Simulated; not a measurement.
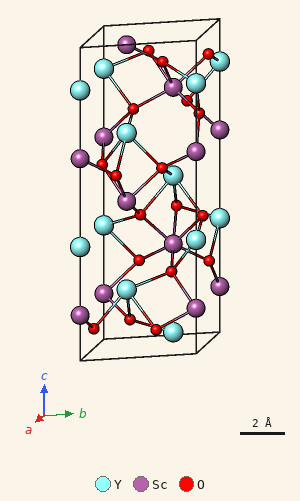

Phonons of solid YScO₃ (a generated structure), space group R3c (No. 161), at the zone centre. Style: ball-and-stick. Shown: the conventional cell (3 times the calculation's cell), slightly off an axis. Lengths and directions refer to the drawn axes.

Method: DFT PBE, scalar-relativistic, plane waves, PAW. (plane-wave cutoff 420 eV; k-point mesh 6 × 6 × 6; occupations fixed; no spin polarisation)

Frequencies are those without the non-analytic (LO–TO) term.

List the optical modes.

Answer. The calculation's cell holds 10 atoms, so there are 27 optical modes, in 18 levels. The optical modes span 5A₂ + 9E + 4A₁. No level is unstable.

```json
{"level": "1", "symmetry": "A₂", "frequency (cm⁻¹)": "159", "activity": "silent"}
{"level": "2", "symmetry": "E", "frequency (cm⁻¹)": "188", "activity": "infrared- and Raman-active"}
{"level": "3", "symmetry": "A₁", "frequency (cm⁻¹)": "214", "activity": "infrared- and Raman-active"}
{"level": "4", "symmetry": "E", "frequency (cm⁻¹)": "230", "activity": "infrared- and Raman-active"}
{"level": "5", "symmetry": "E", "frequency (cm⁻¹)": "263", "activity": "infrared- and Raman-active"}
{"level": "6", "symmetry": "A₁", "frequency (cm⁻¹)": "278", "activity": "infrared- and Raman-active"}
{"level": "7", "symmetry": "E", "frequency (cm⁻¹)": "283", "activity": "infrared- and Raman-active"}
{"level": "8", "symmetry": "E", "frequency (cm⁻¹)": "308", "activity": "infrared- and Raman-active"}
{"level": "9", "symmetry": "A₂", "frequency (cm⁻¹)": "326", "activity": "silent"}
{"level": "10", "symmetry": "A₂", "frequency (cm⁻¹)": "344", "activity": "silent"}
{"level": "11", "symmetry": "E", "frequency (cm⁻¹)": "351", "activity": "infrared- and Raman-active"}
{"level": "12", "symmetry": "A₁", "frequency (cm⁻¹)": "390", "activity": "infrared- and Raman-active"}
{"level": "13", "symmetry": "E", "frequency (cm⁻¹)": "414", "activity": "infrared- and Raman-active"}
{"level": "14", "symmetry": "E", "frequency (cm⁻¹)": "445", "activity": "infrared- and Raman-active"}
{"level": "15", "symmetry": "A₁", "frequency (cm⁻¹)": "450", "activity": "infrared- and Raman-active"}
{"level": "16", "symmetry": "E", "frequency (cm⁻¹)": "482", "activity": "infrared- and Raman-active"}
{"level": "17", "symmetry": "A₂", "frequency (cm⁻¹)": "524", "activity": "silent"}
{"level": "18", "symmetry": "A₂", "frequency (cm⁻¹)": "619", "activity": "silent"}
```

The displacement patterns (one member of each degenerate set), 6 of the levels:

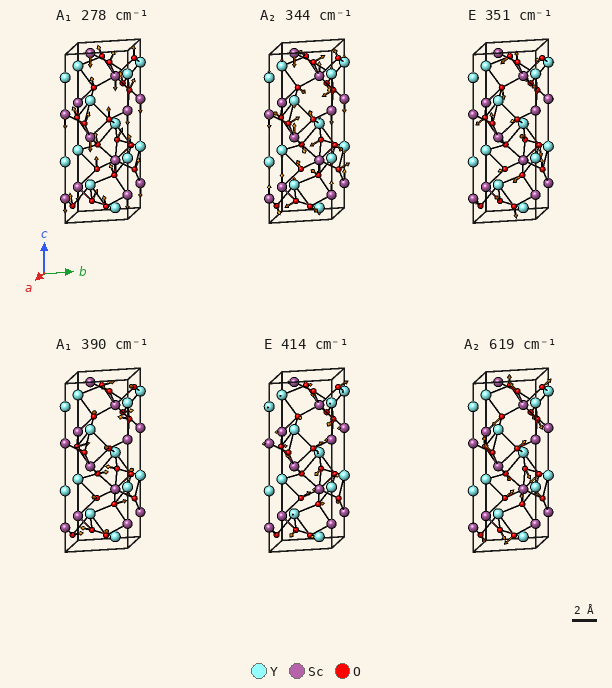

Time and hardware: the PBE phonon run behind this took 25 min (wall time) on one thread of AMD EPYC 7R43 (Zen 3), with a peak memory of 1.9 GiB. Command: `dft run input.yaml --threads 1 --pin off --max-ram 2560MiB --backend cpu --events-out ev --progress --plain --runs-dir out`. The host was shared, and the program was a development build.
